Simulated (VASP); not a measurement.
# Geometry relaxation of CrF₂ (part 3 of 4)

CrF₂ (P-3m1, 3 atoms in the cell); Kohn-Sham DFT of a periodic cell, revPBE, VASP PAW PBE potentials, recommended, spin-polarised (VASP 6.6.1); cutoff 600 eV, 7×7×5 k-mesh, fermi-dirac of 0.05 eV, collinear spins. The structure was built on a prototype by a generator; it need not be a known phase. It belongs to a series of runs on one base structure; here: dispersion = none.

Geometry of the input (Å; fractional positions):
```
3.0365  0.0000  0.0000
-1.5182  2.6297  0.0000
0.0000  0.0000  4.8985
Cr 0.0000  0.0000  0.0000
F  0.3333  0.6667  0.2520
F  0.6667  0.3333  0.7480
```

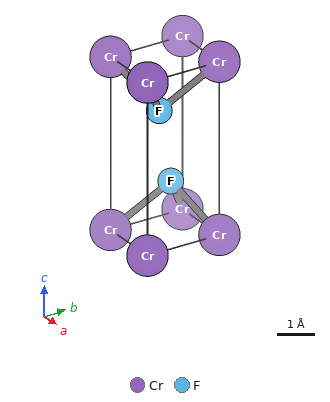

**Figure 1.** The starting structure (ball-and-stick view of the cell of the calculation, seen slightly off an axis).

Parts of OUTCAR, continued:
```
 Subroutine IBZKPT returns following result:
 ===========================================

 Found     32 irreducible k-points:

 Following reciprocal coordinates:
            Coordinates               Weight
  0.000000  0.000000  0.000000      1.000000
  0.142857  0.000000  0.000000      6.000000
  0.285714  0.000000  0.000000      6.000000
  0.428571  0.000000  0.000000      6.000000
  0.142857  0.142857  0.000000      6.000000
  0.285714  0.142857  0.000000     12.000000
  0.428571  0.142857  0.000000      6.000000
  0.285714  0.285714  0.000000      6.000000
  0.000000  0.000000  0.200000      2.000000
  0.142857  0.000000  0.200000      6.000000
  0.000000  0.142857  0.200000      6.000000
  0.285714  0.000000  0.200000      6.000000
  0.000000  0.285714  0.200000      6.000000
  0.428571  0.000000  0.200000      6.000000
  0.000000  0.428571  0.200000      6.000000
  0.142857  0.142857  0.200000     12.000000
  0.285714  0.142857  0.200000     12.000000
 -0.142857  0.428571  0.200000     12.000000
  0.428571  0.142857  0.200000     12.000000
  0.285714  0.285714  0.200000     12.000000
  0.000000  0.000000  0.400000      2.000000
  0.142857  0.000000  0.400000      6.000000
  0.000000  0.142857  0.400000      6.000000
  0.285714  0.000000  0.400000      6.000000
 [... further k-points ...]
   k-points           NKPTS =     32   k-points in BZ     NKDIM =     32   number of bands    NBANDS=     19
   number of dos      NEDOS =    301   number of ions     NIONS =      3
   total plane-waves  NPLWV =  23040
   dimension x,y,z NGX =    24 NGY =   24 NGZ =   40
   dimension x,y,z NGXF=    48 NGYF=   48 NGZF=   80
   ions per type =               1   2
   NGX,Y,Z   is equivalent  to a cutoff of  13.14, 13.14, 13.58 a.u.
   NGXF,Y,Z  is equivalent  to a cutoff of  26.28, 26.28, 27.15 a.u.
 SYSTEM =  unknown system
   PREC   = accura    normal or accurate (medium, high low for compatibility)
   ISTART =      0    job   : 0-new  1-cont  2-samecut
   ICHARG =      2    charge: 1-file 2-atom 10-const
   ISPIN  =      2    spin polarized calculation?
   LNONCOLLINEAR =      F non collinear calculations
   LSORBIT =      F    spin-orbit coupling
   LASPH  =      T    aspherical Exc in radial PAW
   ENCUT  =  600.0 eV  44.10 Ry    6.64 a.u.   6.06  6.06  9.78*2*pi/ulx,y,z
   NELM   =    120;   NELMIN=  2; NELMDL= -5     # of ELM steps
   EDIFF  = 0.1E-05   stopping-criterion for ELM
   LREAL  =      F    real-space projection
   EDIFFG = -.1E-01   stopping-criterion for IOM
   NSW    =     40    number of steps for IOM
   IBRION =      2    ionic relax: 0-MD 1-quasi-New 2-CG
   NFREE  =      1    steps in history (QN), initial steepest desc. (CG)
   ISIF   =      3    stress and relaxation
   ISYM   =      2    0-nonsym 1-usesym 2-fastsym
   POTIM  = 0.5000    time-step for ionic-motion
   TEBEG  =    0.0;   TEEND  =   0.0 temperature during run
   PSTRESS=    0.0 pullay stress
   NELECT =      26.0000    total number of electrons
   NUPDOWN=      -1.0000    fix difference up-down
   EMIN   =  10.00;   EMAX   =-10.00  energy-range for DOS
   EFERMI =   0.00;   METHOD = LEGACY
   ISMEAR =    -1;   SIGMA  =   0.05  broadening in eV -4-tet -1-fermi 0-gaus
   EFERMI_NEDOS =   21; number of points for ismear=-14 and -15
   IALGO  =     38    algorithm
   IMIX   =      4    mixing-type and parameters
     AMIX     =   0.40;   BMIX     =  1.00
     AMIX_MAG =   1.60;   BMIX_MAG =  1.00
  volume/ion in A,a.u.               =      13.04        87.98
  Fermi-wavevector in a.u.,A,eV,Ry     =   1.428745  2.699937 27.773756  2.041313
  Thomas-Fermi vector in A             =   2.548774
   LORBIT       =     11    0 simple, 1 ext, 2 COOP (PROOUT), +10 PAW based schemes
   GGA     = RE    functional components
   LHFCALC =     F    Hartree Fock is set to
   AEXX    =    0.0000 exact exchange contribution
   IVDW    =     0    specifies the selected vdW correction
   LEPSILON=     F    determine dielectric tensor
   LRPA    =     F    only Hartree local field effects (RPA)
 conjugate gradient relaxation of ions
 spin polarized calculation
  energy-cutoff  :      600.00
  volume of cell :       39.11
 maximum number of plane-waves:      1318
   NGX = 13   NGY = 13   NGZ = 19

--------------------------------------- Ionic step        1  -------------------------------------------

 number of electron      26.0000011 magnetization       4.0000465

 Free energy of the ion-electron system (eV)
  ---------------------------------------------------
  ext. energy  EPLUGINS =         0.00000000
  ---------------------------------------------------
  free energy    TOTEN  =       -18.07679856 eV

  energy without entropy =      -18.03416168  energy(sigma->0) =      -18.05548012

------------------------ aborting loop because EDIFF is reached ----------------------------------------

  FORCE on cell =-STRESS in cart. coord.  units (eV):
  Direction    XX          YY          ZZ          XY          YZ          ZX
  --------------------------------------------------------------------------------------
  -------------------------------------------------------------------------------------
  Total        2.3235382      2.3235382     -1.3769349     -0.0000000      0.0000000      0.0000000
  in kB       95.1759269     95.1759273    -56.4015085     -0.0000000      0.0000000      0.0000000
  external PRESSURE =      44.6501153 kB  Pullay stress =       0.0000000 kB

 VOLUME and BASIS-vectors are now :
 -----------------------------------------------------------------------------
  energy-cutoff  :      600.00
  volume of cell :       39.11
      direct lattice vectors                 reciprocal lattice vectors
     3.036482640  0.000000000  0.000000000     0.329328410  0.190137846  0.000000000
    -1.518241320  2.629671110  0.000000000     0.000000000  0.380275692  0.000000000
     0.000000000  0.000000000  4.898476710     0.000000000  0.000000000  0.204145096

 POSITION                                       TOTAL-FORCE (eV/Angst)
 -----------------------------------------------------------------------------------
      0.00000      0.00000      0.00000         0.000000      0.000000      0.000000
     -0.00000      1.75311      1.23442        -0.000000      0.000000     -0.892707
      1.51824      0.87656      3.66406         0.000000     -0.000000      0.892707
 -----------------------------------------------------------------------------------
    total drift:                                0.000000     -0.000000      0.000000

  FREE ENERGIE OF THE ION-ELECTRON SYSTEM (eV)
  ---------------------------------------------------
  free  energy   TOTEN  =       -18.0767985576 eV

  energy  without entropy=      -18.0341616834  energy(sigma->0) =      -18.05548012

--------------------------------------- Ionic step        2  -------------------------------------------

 number of electron      25.9999977 magnetization       3.9999996

------------------------ aborting loop because EDIFF is reached ----------------------------------------

  FORCE on cell =-STRESS in cart. coord.  units (eV):
  Direction    XX          YY          ZZ          XY          YZ          ZX
  --------------------------------------------------------------------------------------
  -------------------------------------------------------------------------------------
  Total        1.2767692      1.2767692     -1.4090630     -0.0000000      0.0000000      0.0000000
  in kB       49.6994099     49.6994102    -54.8490673     -0.0000000      0.0000000      0.0000000
  external PRESSURE =      14.8499176 kB  Pullay stress =       0.0000000 kB

 VOLUME and BASIS-vectors are now :
 -----------------------------------------------------------------------------
  energy-cutoff  :      600.00
  volume of cell :       41.16
      direct lattice vectors                 reciprocal lattice vectors
     3.149939447 -0.000000000  0.000000000     0.317466420  0.183289323  0.000000000
    -1.574969724  2.727927588  0.000000000     0.000000000  0.366578645  0.000000000
    -0.000000000  0.000000000  4.790013012    -0.000000000 -0.000000000  0.208767700

 POSITION                                       TOTAL-FORCE (eV/Angst)
 -----------------------------------------------------------------------------------
      0.00000     -0.00000      0.00000         0.000000      0.000000      0.000000
     -0.00000      1.81862      1.16497         0.000000     -0.000000     -0.902979
      1.57497      0.90931      3.62504        -0.000000      0.000000      0.902979
 -----------------------------------------------------------------------------------
    total drift:                                0.000000     -0.000000     -0.000000

  FREE ENERGIE OF THE ION-ELECTRON SYSTEM (eV)
  ---------------------------------------------------
  free  energy   TOTEN  =       -18.3161683540 eV

  energy  without entropy=      -18.2786332899  energy(sigma->0) =      -18.29740082

--------------------------------------- Ionic step        3  -------------------------------------------

 number of electron      26.0000004 magnetization       4.0000002

------------------------ aborting loop because EDIFF is reached ----------------------------------------

  FORCE on cell =-STRESS in cart. coord.  units (eV):
  Direction    XX          YY          ZZ          XY          YZ          ZX
  --------------------------------------------------------------------------------------
  -------------------------------------------------------------------------------------
  Total       -2.1351960     -2.1351960     -1.1662760      0.0000000      0.0000000      0.0000000
  in kB      -73.6298825    -73.6298829    -40.2177427      0.0000000      0.0000000      0.0000000
  external PRESSURE =     -62.4925027 kB  Pullay stress =       0.0000000 kB

 VOLUME and BASIS-vectors are now :
 -----------------------------------------------------------------------------
  energy-cutoff  :      600.00
  volume of cell :       46.46
      direct lattice vectors                 reciprocal lattice vectors
     3.452560240 -0.000000000  0.000000000     0.289640131  0.167223807  0.000000000
    -1.726280120  2.990004884  0.000000000     0.000000000  0.334447614  0.000000000
    -0.000000000  0.000000000  4.500710228    -0.000000000 -0.000000000  0.222187155

 POSITION                                       TOTAL-FORCE (eV/Angst)
 -----------------------------------------------------------------------------------
     -0.00000     -0.00000      4.50071        -0.000000     -0.000000      0.000000
     -0.00000      1.99334      0.98668         0.000000      0.000000     -0.819901
      1.72628      0.99667      3.51403        -0.000000     -0.000000      0.819901
 -----------------------------------------------------------------------------------
    total drift:                               -0.000000      0.000000      0.000000

  FREE ENERGIE OF THE ION-ELECTRON SYSTEM (eV)
  ---------------------------------------------------
  free  energy   TOTEN  =       -18.5401206861 eV

  energy  without entropy=      -18.5214010779  energy(sigma->0) =      -18.53076088

[... ionic steps 4 to 27 ...]

--------------------------------------- Ionic step       28  -------------------------------------------

 number of electron      25.9999995 magnetization       4.0000001

------------------------ aborting loop because EDIFF is reached ----------------------------------------

  FORCE on cell =-STRESS in cart. coord.  units (eV):
  Direction    XX          YY          ZZ          XY          YZ          ZX
  --------------------------------------------------------------------------------------
  -------------------------------------------------------------------------------------
  Total        0.0709675      0.0709675      0.0234645     -0.0000000     -0.0000000      0.0000000
  in kB        2.2317255      2.2317255      0.7378907     -0.0000000     -0.0000000      0.0000000
  external PRESSURE =       1.7337806 kB  Pullay stress =       0.0000000 kB

 VOLUME and BASIS-vectors are now :
 -----------------------------------------------------------------------------
  energy-cutoff  :      600.00
  volume of cell :       50.95
      direct lattice vectors                 reciprocal lattice vectors
     3.383675870 -0.000000000  0.000000000     0.295536582  0.170628125  0.000000000
    -1.691837935  2.930349269  0.000000000     0.000000000  0.341256249  0.000000000
    -0.000000000 -0.000000000  5.138321648    -0.000000000 -0.000000000  0.194616077

 POSITION                                       TOTAL-FORCE (eV/Angst)
 -----------------------------------------------------------------------------------
      0.00000      0.00000      0.00000        -0.000000      0.000000      0.000000
     -0.00000      1.95357      0.89261        -0.000000     -0.000000      0.012462
      1.69184      0.97678      4.24571         0.000000      0.000000     -0.012462
 -----------------------------------------------------------------------------------
    total drift:                                0.000000     -0.000000      0.000000

  FREE ENERGIE OF THE ION-ELECTRON SYSTEM (eV)
  ---------------------------------------------------
  free  energy   TOTEN  =       -18.6866735554 eV

  energy  without entropy=      -18.6732980023  energy(sigma->0) =      -18.67998578

--------------------------------------- Ionic step       29  -------------------------------------------

 number of electron      25.9999989 magnetization       4.0000002

------------------------ aborting loop because EDIFF is reached ----------------------------------------

  FORCE on cell =-STRESS in cart. coord.  units (eV):
  Direction    XX          YY          ZZ          XY          YZ          ZX
  --------------------------------------------------------------------------------------
  -------------------------------------------------------------------------------------
  Total        0.0511414      0.0511414      0.0201036      0.0000000      0.0000000      0.0000000
  in kB        1.6030899      1.6030899      0.6301716      0.0000000      0.0000000      0.0000000
  external PRESSURE =       1.2787838 kB  Pullay stress =       0.0000000 kB

 VOLUME and BASIS-vectors are now :
 -----------------------------------------------------------------------------
  energy-cutoff  :      600.00
  volume of cell :       51.11
      direct lattice vectors                 reciprocal lattice vectors
     3.385182314 -0.000000000  0.000000000     0.295405065  0.170552193  0.000000000
    -1.692591157  2.931653887  0.000000000     0.000000000  0.341104386  0.000000000
    -0.000000000 -0.000000000  5.150276009    -0.000000000 -0.000000000  0.194164351

 POSITION                                       TOTAL-FORCE (eV/Angst)
 -----------------------------------------------------------------------------------
      0.00000      0.00000      0.00000         0.000000      0.000000     -0.000000
     -0.00000      1.95444      0.89159        -0.000000     -0.000000      0.013672
      1.69259      0.97722      4.25869         0.000000      0.000000     -0.013672
 -----------------------------------------------------------------------------------
    total drift:                               -0.000000      0.000000      0.000000

  FREE ENERGIE OF THE ION-ELECTRON SYSTEM (eV)
  ---------------------------------------------------
  free  energy   TOTEN  =       -18.6866944793 eV

  energy  without entropy=      -18.6733443862  energy(sigma->0) =      -18.68001943

--------------------------------------- Ionic step       30  -------------------------------------------

 number of electron      25.9999994 magnetization       4.0000002

 Free energy of the ion-electron system (eV)
  ---------------------------------------------------
  ext. energy  EPLUGINS =         0.00000000
  ---------------------------------------------------
  free energy    TOTEN  =       -18.68673418 eV

  energy without entropy =      -18.67333512  energy(sigma->0) =      -18.68003465
```

Run time: the revPBE cell relaxation behind this (3 atoms in its input) needed 6.4 min of wall time on one MPI rank of Intel Xeon 6975P-C (Granite Rapids). Launch command: `mpirun -np 1 vasp_std > vasp.out`. The host was shared with other jobs.
